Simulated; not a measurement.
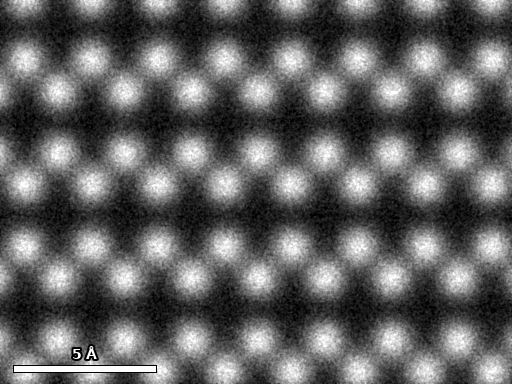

Dark-field STEM-like image of Na (P6_3/mmc, No. 194) along [201]. The image is simulated as a sum over atoms of Z^1.6, blurred by a 1.03 Å probe (no channelling). The probe carries 25 % of its weight in a tail 2.5 times as wide. The display is stretched by a gamma of 0.8; percentages refer to the linear signal. Shot noise was added. Atomic positions: the input geometry of an electronic-structure calculation (not necessarily at equilibrium); the starting structure was generated, so it need not be a known form of this composition.

Q: Describe what the image shows.

A: The columns repeat on a centred rectangular net of 2.35 × 6.60 Å (plane group c2mm). All columns are alike (Na). The shortest distance between visible columns is 1.61 Å in projection. Along the beam the structure repeats every 9.69 Å (by the cell; the image doesn't show it).

The HSE06 single point behind this (2 atoms in its input) took 80 s of wall time on 4 threads (processor not recorded). The program was a development build.
